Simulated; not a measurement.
```xyz
4
Lattice="2.5545 0.0000 0.0000 -1.2773 2.2123 0.0000 0.0000 0.0000 4.2245" Properties=species:S:1:pos:R:3 pbc="T T T"
B     0.0000    1.4749    1.3210
B     1.2773    0.7374    3.4332
N     1.2773    0.7374    0.7913
N     0.0000    1.4749    2.9035
```

Space group P6₃mc; a structure generated by program, which may or may not match a known phase; computed pressure about −5 GPa in this cell.

All numbers below come from an electronic-structure code, DFT r2SCAN, scalar-relativistic, plane waves, PAW.

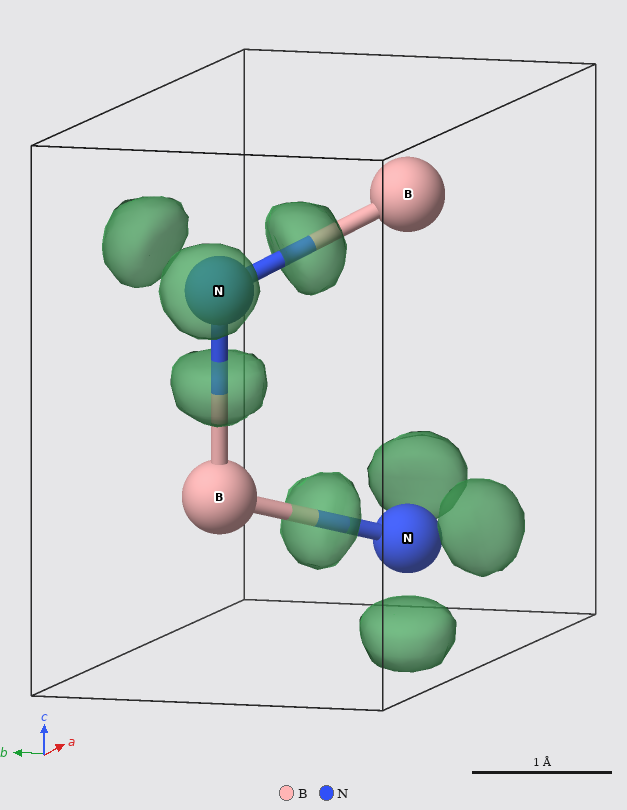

BN. Isosurface of the electron localisation function at 0.85 (green), seen at an oblique angle. Core shells and regions of very low density are left out. Sticks mark near contacts.

What do the ELF domains correspond to?

Answer. At this value the surface marks out eight regions between bonded B–N atoms (shared pairs), counted in one cell of 4 atoms. Regions shared between cells count once. Along the contacts the grid gives the following. B–N (1.57 Å): the ELF peaks at about 0.95 between the atoms, as expected for a shared but strongly polarised pair.

Does the calculation give a band gap?

Answer. It is gapped, with a Kohn–Sham gap of 5.8 eV at the computed k-points, an upper bound to the gap of this method.

How much charge does the calculation move between the atoms?

Answer. Electrons move from B towards N. Bader charges: B +2.25 and N −2.25 e.

Time and hardware: the r2SCAN single point behind this (4 atoms in its input) took 46 s (wall time) on one thread of Arm Neoverse V2, with a peak memory of 0.38 GiB. The command was `dft run input.yaml --threads 1 --pin off --max-ram 2560MiB --backend cpu --events-out ev --progress --plain --runs-dir out`. The host was shared, and the program was a development build.
